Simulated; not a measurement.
GaN: band-structure calculation (part 2 of 2)

Continued. System: GaN (P6₃mc, 8 atoms in the cell). Method: DFT, LDA, plane waves, PAW, no spin polarisation; cutoff 420 eV, 12×12×4 k-mesh, fixed occupations. The structure was built on a prototype by a generator. The geometry comes from this level: r2SCAN.

Geometry of the input (Å; fractional positions):
```
3.1817  0.0000  0.0000
-1.5908  2.7554  0.0000
0.0000  0.0000  10.3773
Ga 0.0000  0.0000  -0.0004
Ga 0.3333  0.6667  0.2499
Ga 0.0000  0.0000  0.4996
Ga 0.6667  0.3333  0.7499
N  0.0000  0.0000  0.1876
N  0.3333  0.6667  0.4378
N  0.0000  0.0000  0.6876
N  0.6667  0.3333  0.9378
```

File rho_z.tsv:
```
# z_ang	rho[e/angstrom^3]
# format = dft-planar-average/11
# lattice	3.181694058	-0.000000000	0.000000000
# lattice	-1.590847029	2.755427881	0.000000000
# lattice	0.000000000	0.000000000	10.377290164
# sites	8
# site	31	0.000000000	0.000000000	-0.003749483
# site	31	0.000000000	1.836951921	2.593619491
# site	31	0.000000000	0.000000000	5.184895599
# site	31	1.590847029	0.918475960	7.782264573
# site	7	0.000000000	0.000000000	1.947234755
# site	7	0.000000000	1.836951921	4.543024131
# site	7	0.000000000	0.000000000	7.135879837
# site	7	1.590847029	0.918475960	9.731669213
0.000000	2.188098e0
0.144129	1.746276e0
0.288258	1.022086e0
0.432387	5.176062e-1
0.576516	2.892180e-1
0.720645	2.018647e-1
0.864774	1.725232e-1
1.008903	1.764247e-1
1.153032	2.083013e-1
1.297161	2.707126e-1
1.441290	3.681404e-1
1.585419	4.951023e-1
1.729548	6.239118e-1
1.873677	7.341945e-1
2.017806	8.395808e-1
2.161935	1.013659e0
2.306064	1.393872e0
2.450194	1.944469e0
2.594323	2.187271e0
2.738452	1.758892e0
2.882581	1.034990e0
3.026710	5.244698e-1
3.170839	2.920784e-1
3.314968	2.032258e-1
3.459097	1.732607e-1
3.603226	1.767284e-1
3.747355	2.082051e-1
3.891484	2.702326e-1
4.035613	3.673361e-1
4.179742	4.943650e-1
4.323871	6.239603e-1
4.468000	7.357159e-1
4.612129	8.435199e-1
4.756258	1.022370e0
4.900387	1.409012e0
5.044516	1.959057e0
5.188645	2.188098e0
5.332774	1.746276e0
5.476903	1.022086e0
5.621032	5.176062e-1
5.765161	2.892180e-1
5.909290	2.018647e-1
6.053419	1.725232e-1
6.197548	1.764247e-1
6.341677	2.083013e-1
6.485806	2.707126e-1
6.629935	3.681404e-1
6.774064	4.951023e-1
6.918193	6.239118e-1
7.062322	7.341945e-1
7.206452	8.395808e-1
7.350581	1.013659e0
7.494710	1.393872e0
7.638839	1.944469e0
7.782968	2.187271e0
7.927097	1.758892e0
8.071226	1.034990e0
8.215355	5.244698e-1
8.359484	2.920784e-1
8.503613	2.032258e-1
8.647742	1.732607e-1
8.791871	1.767284e-1
8.936000	2.082051e-1
9.080129	2.702326e-1
9.224258	3.673361e-1
9.368387	4.943650e-1
9.512516	6.239603e-1
9.656645	7.357159e-1
9.800774	8.435199e-1
9.944903	1.022370e0
10.089032	1.409012e0
10.233161	1.959057e0
```

File v_z.tsv:
```
# z_ang	v_es[eV]	v_tot[eV]
# format = dft-planar-average/11
# xc	lda
# density_cutoff_ev	1680
# datasets	Ga=:simpson_from_first_knot:soft:shift=-2981024	N=:simpson_from_first_knot:soft:shift=-528844
# lattice	3.181694058	-0.000000000	0.000000000
# lattice	-1.590847029	2.755427881	0.000000000
# lattice	0.000000000	0.000000000	10.377290164
# sites	8
# site	31	0.000000000	0.000000000	-0.003749483
# site	31	0.000000000	1.836951921	2.593619491
# site	31	0.000000000	0.000000000	5.184895599
# site	31	1.590847029	0.918475960	7.782264573
# site	7	0.000000000	0.000000000	1.947234755
# site	7	0.000000000	1.836951921	4.543024131
# site	7	0.000000000	0.000000000	7.135879837
# site	7	1.590847029	0.918475960	9.731669213
0.000000	2.530454e0	-1.053315e1
0.144129	3.468376e0	-8.901075e0
0.288258	4.202714e0	-7.331449e0
0.432387	5.225546e0	-5.385054e0
0.576516	6.647993e0	-3.074068e0
0.720645	8.432469e0	-6.082022e-1
0.864774	1.022092e1	1.528185e0
1.008903	1.142862e1	2.719522e0
1.153032	1.184050e1	2.783853e0
1.297161	1.121856e1	1.552331e0
1.441290	9.331992e0	-1.106861e0
1.585419	6.570227e0	-4.692900e0
1.729548	3.383094e0	-8.667806e0
1.873677	5.239288e-1	-1.222391e1
2.017806	-1.169208e0	-1.448479e1
2.161935	-1.397056e0	-1.508589e1
2.306064	-4.406634e-1	-1.422076e1
2.450194	1.076675e0	-1.247430e1
2.594323	2.511665e0	-1.053874e1
2.738452	3.434289e0	-8.927003e0
2.882581	4.158202e0	-7.372306e0
3.026710	5.171545e0	-5.437445e0
3.170839	6.584631e0	-3.133960e0
3.314968	8.363680e0	-6.686695e-1
3.459097	1.015712e1	1.477528e0
3.603226	1.137832e1	2.684107e0
3.747355	1.180205e1	2.758116e0
3.891484	1.119352e1	1.535618e0
4.035613	9.318327e0	-1.117418e0
4.179742	6.558347e0	-4.707854e0
4.323871	3.363878e0	-8.696859e0
4.468000	5.006452e-1	-1.226347e1
4.612129	-1.189689e0	-1.452644e1
4.756258	-1.412059e0	-1.512390e1
4.900387	-4.478290e-1	-1.424942e1
5.044516	1.080720e0	-1.248807e1
5.188645	2.530454e0	-1.053315e1
5.332774	3.468376e0	-8.901075e0
5.476903	4.202714e0	-7.331449e0
5.621032	5.225546e0	-5.385054e0
5.765161	6.647993e0	-3.074068e0
5.909290	8.432469e0	-6.082022e-1
6.053419	1.022092e1	1.528185e0
6.197548	1.142862e1	2.719522e0
6.341677	1.184050e1	2.783853e0
6.485806	1.121856e1	1.552331e0
6.629935	9.331992e0	-1.106861e0
6.774064	6.570227e0	-4.692900e0
6.918193	3.383094e0	-8.667806e0
7.062322	5.239288e-1	-1.222391e1
7.206452	-1.169208e0	-1.448479e1
7.350581	-1.397056e0	-1.508589e1
7.494710	-4.406634e-1	-1.422076e1
7.638839	1.076675e0	-1.247430e1
7.782968	2.511665e0	-1.053874e1
7.927097	3.434289e0	-8.927003e0
8.071226	4.158202e0	-7.372306e0
8.215355	5.171545e0	-5.437445e0
8.359484	6.584631e0	-3.133960e0
8.503613	8.363680e0	-6.686695e-1
8.647742	1.015712e1	1.477528e0
8.791871	1.137832e1	2.684107e0
8.936000	1.180205e1	2.758116e0
9.080129	1.119352e1	1.535618e0
9.224258	9.318327e0	-1.117418e0
9.368387	6.558347e0	-4.707854e0
9.512516	3.363878e0	-8.696859e0
9.656645	5.006452e-1	-1.226347e1
9.800774	-1.189689e0	-1.452644e1
9.944903	-1.412059e0	-1.512390e1
10.089032	-4.478290e-1	-1.424942e1
10.233161	1.080720e0	-1.248807e1
```

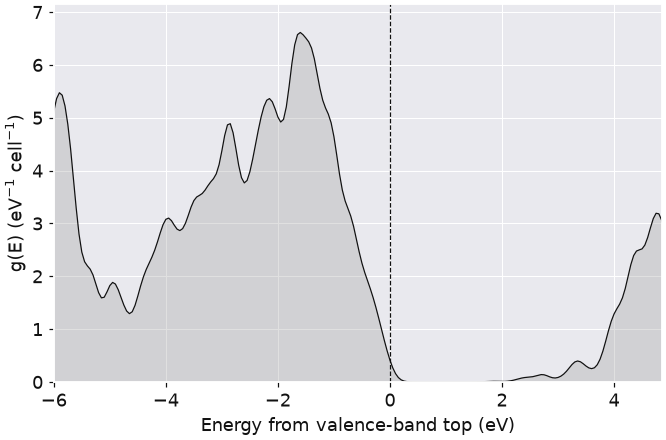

*Density of states (the curve is built from the levels of the k mesh with Gaussians 0.3 eV wide, which also blur the band edges), with energies from the valence-band top.*

There is a gap of 1.85 eV on the k-point mesh. Small ripples come from the finite k-point mesh.

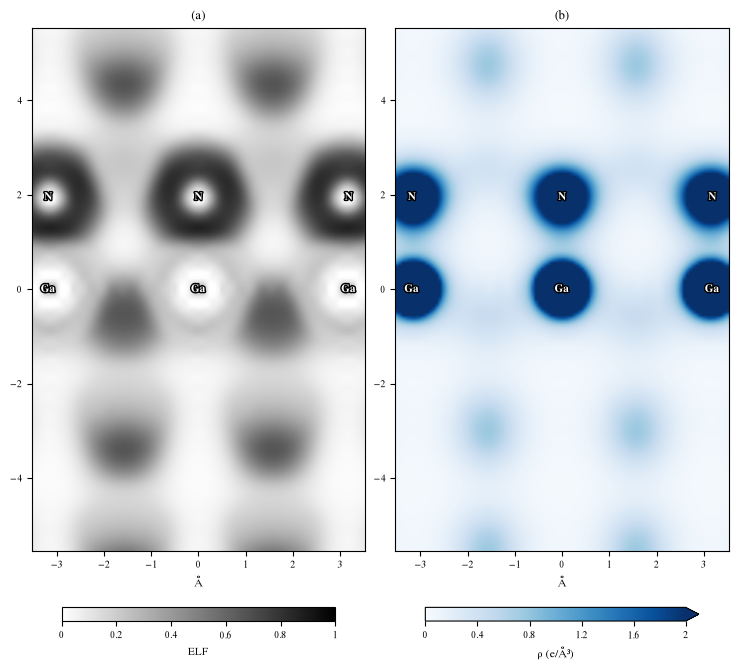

*(a) electron localisation function; (b) valence pseudo-density on the (100) plane of the conventional cell.*

The plane passes through Ga and N nuclei. Ga–N (1.95 Å): ρ at the midpoint is about 0.77 e/Å³; the ELF is about 0.50 at the midpoint. Away from the nuclei the density in this plane falls to 0.03 e/Å³ at its lowest. The plotted fields are those of the smooth pseudo-waves, so they aren't physical inside the PAW spheres.

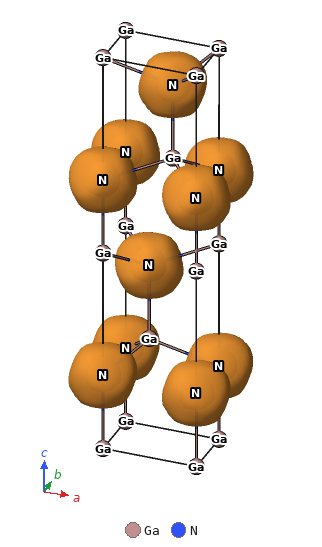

*Isosurface of the ELF at 0.7 (orange), seen slightly off an axis. Only the valence region is drawn (cores and ρ < 0.01 e/Å³ removed). Sticks mark near contacts. The outline is the cell set on symmetry axes.*

Along the contacts the grid gives the following. Ga–N (1.95 Å): the ELF is about 0.50 at the midpoint.

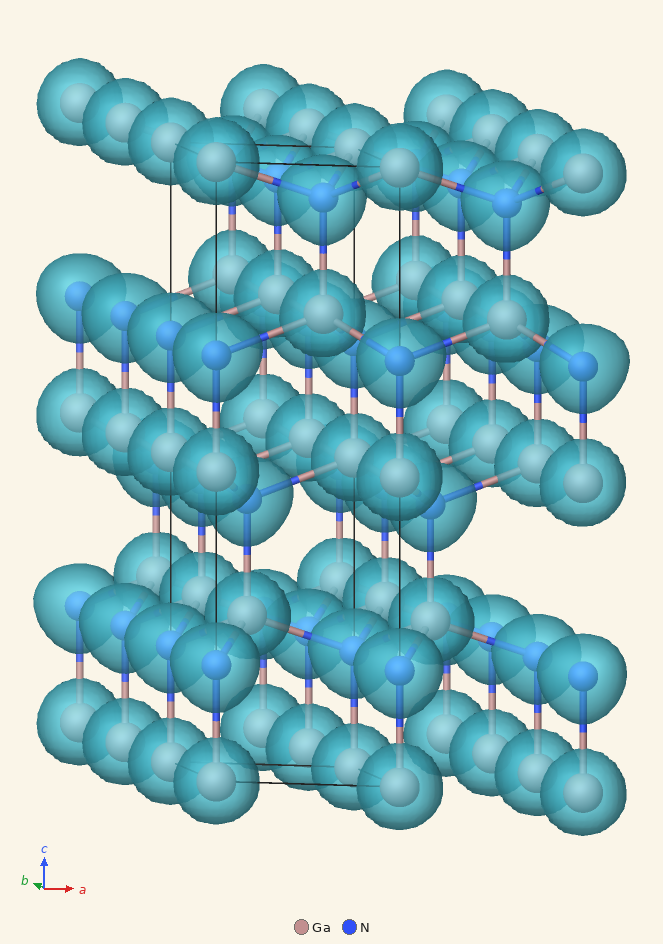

*Isosurface of the valence electron density at 1 e/Å³ (cyan), seen slightly off an axis. Sticks mark near contacts. The outline is the cell set on symmetry axes.*

At this value the density breaks into separate islands; it holds about 70 % of the electrons treated as valence (semicore included). It is pinched off along the Ga–N (1.95 Å) contacts. On the grid the lowest density along these lines, outside the cores, is 0.74 e/Å³ (Ga–N, 1.95 Å).

Key numbers:

| quantity | value |
| --- | --- |
| outcome | converged |
| space group (tolerance 0.01 Å) | P6₃mc (186) |
| electrons treated | 72 |
| free energy | −16328.3146 eV |
| Fermi energy | 9.383 eV |
| gap on the k-point mesh | 1.85 eV |
| pressure | −5.43 GPa |
| largest force (length of the vector) | 0.010 eV/Å |
| hardware | 8 threads of Intel Xeon (Sapphire Rapids), 64 GiB of memory available, shared host |
| wall time | 2.5 s (CPU time 16 s) |
| peak memory | 0.68 GiB |

The cell is under a tension of 5.4 GPa at this level, so it is not at its volume of zero pressure.
